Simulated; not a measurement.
# Co$_{8}$Si$_{15}$: density-of-states calculation (part 2 of 2)

The same run, continued: Co$_{8}$Si$_{15}$ (23 atoms in the cell); DFT PBE, scalar-relativistic, plane waves, PAW, no spin polarisation; cutoff 420 eV, 6×6×6 k-mesh, Gaussian smearing of 0.1 eV. The structure was built on a prototype by a generator; it need not be a known phase. It belongs to a series of runs on one base structure; here: 1 of 16 Si atoms taken out at random, relaxed.

Geometry of the input (Å; fractional positions):
```
5.3386  -0.0124  5.3378
5.3386  5.3388  -0.0124
-0.0121  5.3385  5.3375
Co 0.9986  0.9998  0.5018
Co 0.9982  0.4983  0.5047
Co 0.4998  0.9999  0.5020
Co 0.4996  0.4988  0.5018
Co 0.9982  0.0025  0.0004
Co 0.9975  0.4978  0.9998
Co 0.4996  0.9998  0.0008
Co 0.5023  0.4983  0.0004
Si 0.1260  0.1228  0.1283
Si 0.1241  0.6243  0.1264
Si 0.6230  0.1232  0.1284
Si 0.6226  0.6263  0.1282
Si 0.1263  0.1232  0.6252
Si 0.1261  0.6263  0.6248
Si 0.6246  0.1248  0.6268
Si 0.6230  0.6264  0.6252
Si 0.3746  0.3738  0.3768
Si 0.3743  0.8745  0.3765
Si 0.8735  0.3738  0.3765
Si 0.8736  0.8748  0.3769
Si 0.3742  0.3738  0.8757
Si 0.3746  0.8748  0.8758
Si 0.8735  0.8745  0.8758
```

**Output, continued**
```
  k-point 1: bands = ["-82.4444", "-82.4377", "-82.4376", "-82.4375", "-82.4254", "-82.4233", "-82.4233", "-82.4232", "-45.7799", "-45.7747", "-45.7737", "-45.7735", "-45.7582", "-45.7580", "-45.7534", "-45.7532", "-45.7526", "-45.7493", "-45.7490", "-45.7490", "-45.7463", "-45.7459", "-45.7459", "-45.7457", "-45.7453", "-45.7418", "-45.7417", "-45.7416", "-45.7244", "-45.7231", "-45.7224", "-45.7223", "-0.5621", "1.7996", "2.4910", "2.4927", "2.5378", "3.1294", "3.1318", "3.1695", "3.4473", "3.4729", "3.9179", "4.8252", "5.6812", "5.6829", "5.7465", "5.7996", "5.8089", "7.8793", "8.2881", "8.3049", "8.3135", "8.5273", "8.5356", "8.6321", "8.6341", "8.6602", "8.6721", "8.6911", "8.7465", "8.8257", "8.8298", "8.9940", "9.3858", "9.5799", "9.5944", "10.0121", "10.0161", "10.2399", "10.3658", "10.3884", "10.3899", "10.3987", "10.4238", "10.4253", "10.4629", "10.5107", "10.5130", "10.5840", "10.5863", "10.6670", "10.6676", "10.7161", "10.7207", "10.7497", "10.7504", "10.8692", "10.8733", "10.9596", "11.0586", "11.0682", "11.0707", "11.8014", "11.9056", "11.9109", "12.1656", "12.1946", "12.7569", "13.0424", "13.0859", "13.5268", "14.0749", "14.0788", "14.2937", "14.7123", "14.8636", "14.8862", "15.1293"]
  k-point 2: bands = ["-82.4444", "-82.4377", "-82.4376", "-82.4375", "-82.4254", "-82.4234", "-82.4233", "-82.4232", "-45.7799", "-45.7746", "-45.7739", "-45.7735", "-45.7581", "-45.7579", "-45.7533", "-45.7531", "-45.7527", "-45.7492", "-45.7491", "-45.7490", "-45.7463", "-45.7460", "-45.7459", "-45.7457", "-45.7454", "-45.7418", "-45.7417", "-45.7416", "-45.7243", "-45.7230", "-45.7226", "-45.7223", "-0.2631", "0.9715", "2.4036", "2.4371", "2.4392", "2.8244", "2.8280", "3.3070", "3.9762", "3.9978", "4.4768", "5.2706", "5.3048", "5.3157", "6.2642", "6.4717", "6.4724", "7.2641", "7.8407", "8.1569", "8.1676", "8.3785", "8.3923", "8.4951", "8.5057", "8.6455", "8.6557", "8.6592", "8.6901", "8.7424", "8.7530", "8.7592", "9.2451", "9.2541", "9.4635", "9.6766", "9.6831", "10.1321", "10.3569", "10.3598", "10.3855", "10.3887", "10.4483", "10.4597", "10.4600", "10.4626", "10.5054", "10.5079", "10.6282", "10.6456", "10.6459", "10.6885", "10.8278", "10.8332", "10.8352", "11.1422", "11.1817", "11.1828", "11.2452", "11.2482", "11.3624", "11.5735", "11.7709", "11.7765", "12.1450", "12.1810", "12.2449", "12.9556", "13.2570", "13.3028", "14.1803", "14.2362", "14.2471", "14.6038", "14.6329", "14.6385", "14.6975"]
  k-point 111: bands = ["-82.4444", "-82.4377", "-82.4376", "-82.4375", "-82.4254", "-82.4234", "-82.4233", "-82.4232", "-45.7798", "-45.7750", "-45.7736", "-45.7735", "-45.7582", "-45.7580", "-45.7534", "-45.7532", "-45.7525", "-45.7492", "-45.7489", "-45.7489", "-45.7462", "-45.7460", "-45.7459", "-45.7458", "-45.7453", "-45.7419", "-45.7417", "-45.7416", "-45.7240", "-45.7235", "-45.7224", "-45.7223", "0.1106", "0.4245", "2.3473", "2.4596", "2.4604", "2.6501", "2.6506", "3.3261", "4.5831", "4.5845", "4.6097", "4.7118", "4.7126", "5.8994", "6.4753", "6.8494", "7.3473", "7.3485", "7.4517", "7.4522", "7.6814", "8.2842", "8.4713", "8.4716", "8.5644", "8.5647", "8.6743", "8.6747", "8.6893", "8.6925", "8.6927", "8.7345", "8.8425", "8.8426", "9.6250", "9.6253", "9.6720", "9.9859", "10.3222", "10.3227", "10.3601", "10.3604", "10.4261", "10.4266", "10.4439", "10.4947", "10.4971", "10.4974", "10.6128", "10.6330", "10.6334", "10.6518", "10.8349", "10.8350", "11.2602", "11.2858", "11.2861", "11.3697", "11.4716", "11.5140", "11.5332", "11.5340", "11.6053", "11.6054", "11.6792", "12.0745", "12.0756", "12.4896", "13.5956", "13.5969", "14.1879", "14.1883", "14.4003", "14.4252", "14.4256", "14.5094", "14.5096"]
--- Löwdin populations: 23 sites ---
  site symbol       q [e]
     0     Co     16.7311
     1     Co     16.6785
     2     Co     16.7300
     3     Co     16.7311
     4     Co     16.6786
     5     Co     16.6759
     6     Co     16.7311
     7     Co     16.6786
     8     Si      4.0341
     9     Si      3.8220
    10     Si      4.0337
    11     Si      4.0341
    12     Si      4.0337
    13     Si      4.0341
    14     Si      3.9369
    15     Si      4.0337
    16     Si      3.9742
    17     Si      3.9456
    18     Si      3.9746
    19     Si      3.9743
    20     Si      3.9746
    21     Si      3.9742
    22     Si      3.9746
  spilling = 0.013320 (of n_electrons = 196.000000)
```

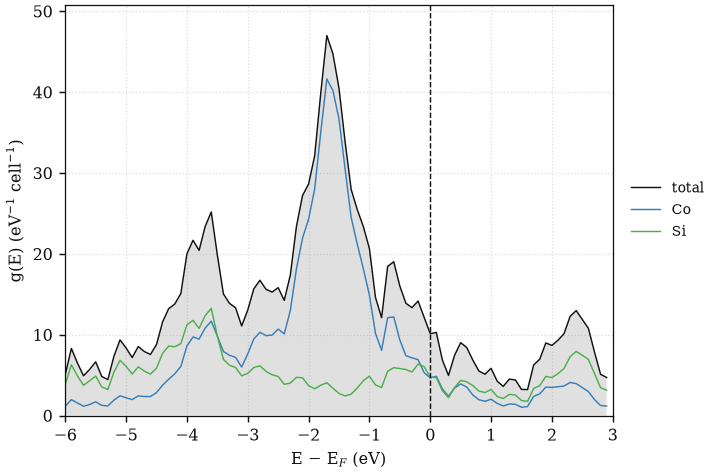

**Figure 1.** Density of states (projected on Löwdin-orthogonalised atomic shells), with energies from the Fermi level. There are states at the Fermi level: a metal at this level of theory.

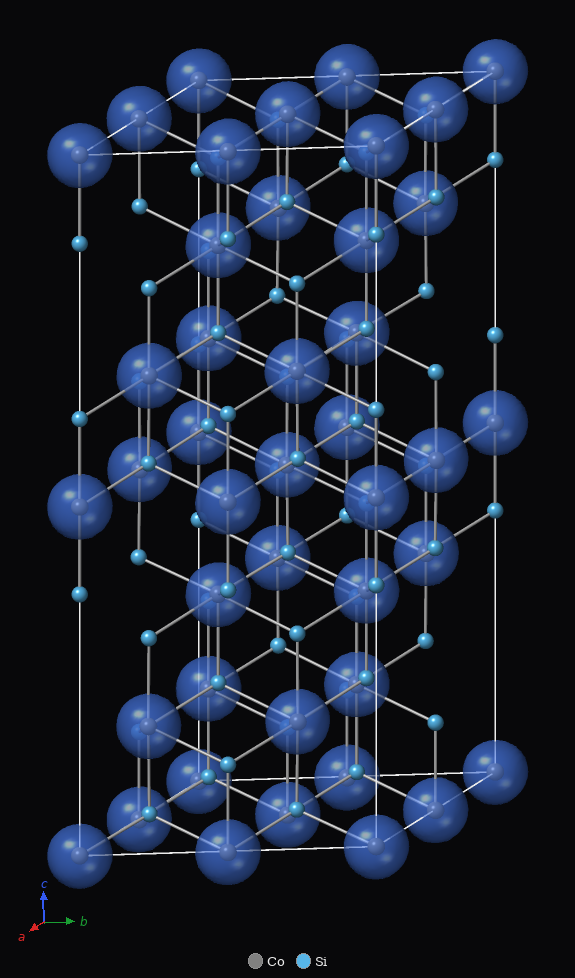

**Figure 2.** Isosurface of the valence pseudo-density at 1 e/Å³ (blue), seen slightly off an axis. Sticks mark near contacts. The outline is the cell set on symmetry axes. At this value the density breaks into separate islands; it holds about 55 % of the electrons treated as valence (semicore included). It is pinched off along the Co–Si (2.31 Å) contacts. On the grid the lowest density along these lines, outside the cores, is 0.47 e/Å³ (Co–Si, 2.31 Å). In a PAW calculation such maps are meaningful between the atoms, not at the nuclei.

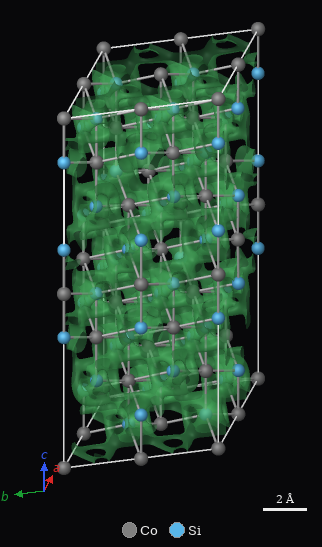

**Figure 3.** Isosurface of the ELF at 0.6 (green), seen at an oblique angle. Only the valence region is drawn (cores and ρ < 0.01 e/Å³ removed). Sticks mark near contacts. The outline is the cell set on symmetry axes. Profiles from the grid: Co–Si (2.31 Å): the ELF peaks at about 0.75 between the atoms.

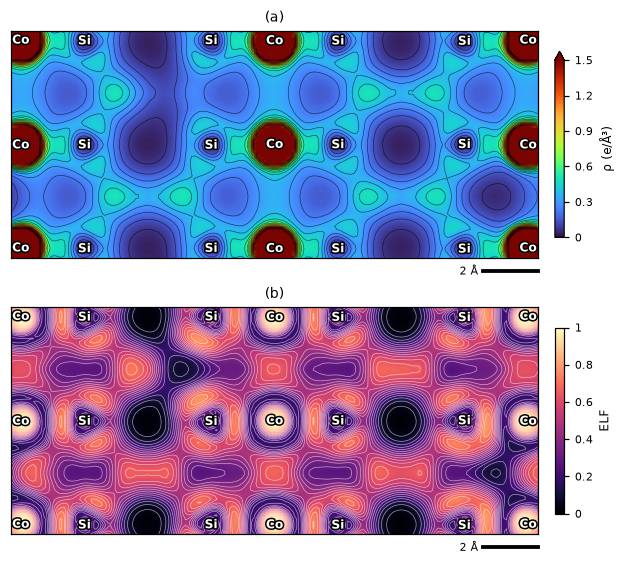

**Figure 4.** (a) valence pseudo-density; (b) electron localisation function on the (11̄0) plane of the conventional cell. Co–Si (2.32 Å): ρ is about 0.49 e/Å³ halfway; the ELF is about 0.50 at the midpoint. Away from the nuclei the density in this plane falls to 0.03 e/Å³ at its lowest. The strong features right at Co lie inside the PAW spheres (semicore, d or f shells) and say nothing about bonding.

**Summary**

| quantity | value |
| --- | --- |
| outcome | converged |
| space group (tolerance 0.01 Å) | R3m (160) |
| electrons treated | 196 |
| free energy | −50555.2245 eV |
| Fermi energy | 12.288 eV |
| gap on the k-point mesh | none (metallic) |
| pressure | −0.05 GPa |
| largest force (length of the vector) | 0.038 eV/Å |
| wall time | 65 s (CPU time 4.3 min) |
| peak memory | 2.8 GiB |

**Notes**

The run has no spin polarisation, so a magnetic state may lie lower.
